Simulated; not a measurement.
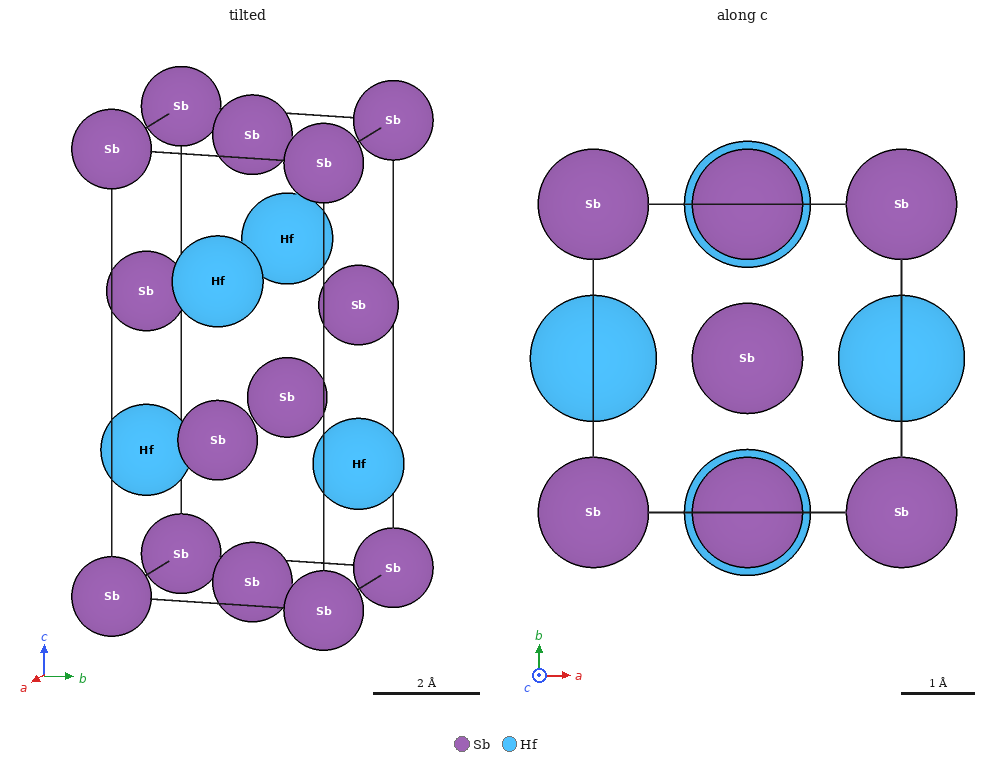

We look at a spheres-only model of the crystal slightly off an axis and along the c axis. One conventional unit cell is outlined, and atoms on its boundary appear in each equivalent place. Cell: a = 4.23 Å, b = 4.23 Å, c = 8.66 Å, α = 90.00°, β = 90.00°, γ = 90.00°.

The model is a generated cell, made by putting these elements into a known structure type (the compound may or may not exist in this form); its atoms and cell weren't optimised. The program was used for an electronic-structure calculation on it.

> Explain the picture.

The solid is HfSb2. Symmetry: P4/nmm (No. 129), primitive tetragonal lattice. The cell has 6 atoms, namely 2 Hf, 4 Sb. Each Hf atom is coordinated by nine Sb at about 3.1 to 3.2 Å. Sb takes two kinds of site: 2a with four Sb and four Hf (about 3.0 Å to Sb, 3.2 Å to Hf); 2c with five Hf at about 3.1 Å.

The numbers come from DFT, PAW plane waves, r2SCAN, spin-orbit, using plane-wave cutoff 500 eV, k-grid 8×8×4, Fermi-Dirac smearing of 0.018 eV, no moments seeded, so the run stays non-magnetic, spinor wavefunctions.

> What is the band gap, if any?

No gap: in this calculation bands cross the Fermi level.

> What charge does Bader's analysis assign to each element?

Hf +1.55 e; Sb -1.06 to -0.49 e.

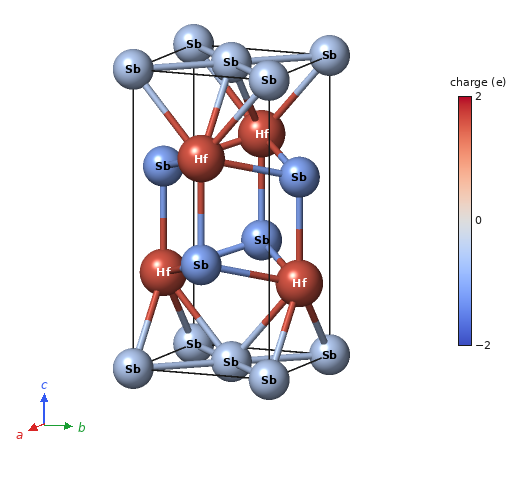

The atoms coloured by those charges. The run's cell of 6 atoms is drawn.

> Is this the optimised geometry for these settings?

No. The largest force is 0.85 eV/Å. The pressure is -4.8 GPa, so the cell would contract.

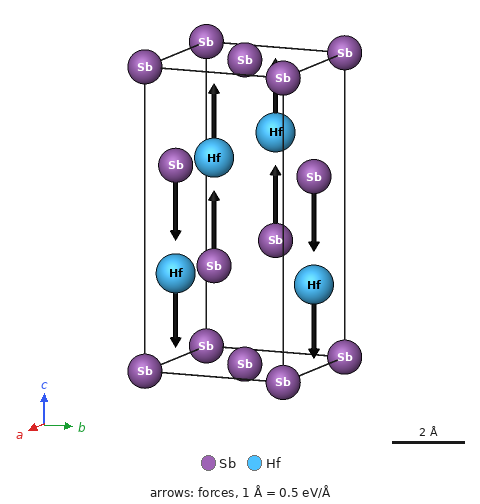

The forces as arrows. The run's cell of 6 atoms is drawn.

Run time: the run behind this (6 atoms in its input) needed 7.9 min of wall time on 2 threads (processor not recorded). The program was a development build.
